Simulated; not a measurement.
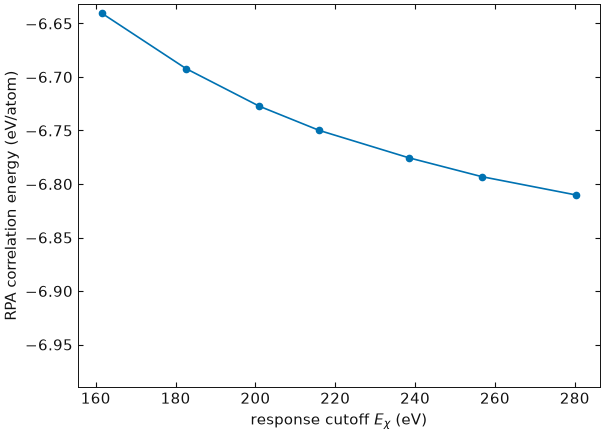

RPA correlation energy at response cutoffs from 161 to 280 eV.
System: AlP (P1, 2 atoms in the cell).
Method: RPA correlation and exact exchange on PBE orbitals, norm-conserving pseudopotentials; cutoff 599 eV, 235 empty bands, 2×2×2 k-mesh.

### Extrapolate to the basis limit.

About −6.94 eV per atom by a fit through all points (−6.93 from the last two alone), at the number of bands used. The largest cutoff gives −6.81, so about 130 meV per atom (1.9 %) is still missing. The error falls as the cutoff to the power −3/2.
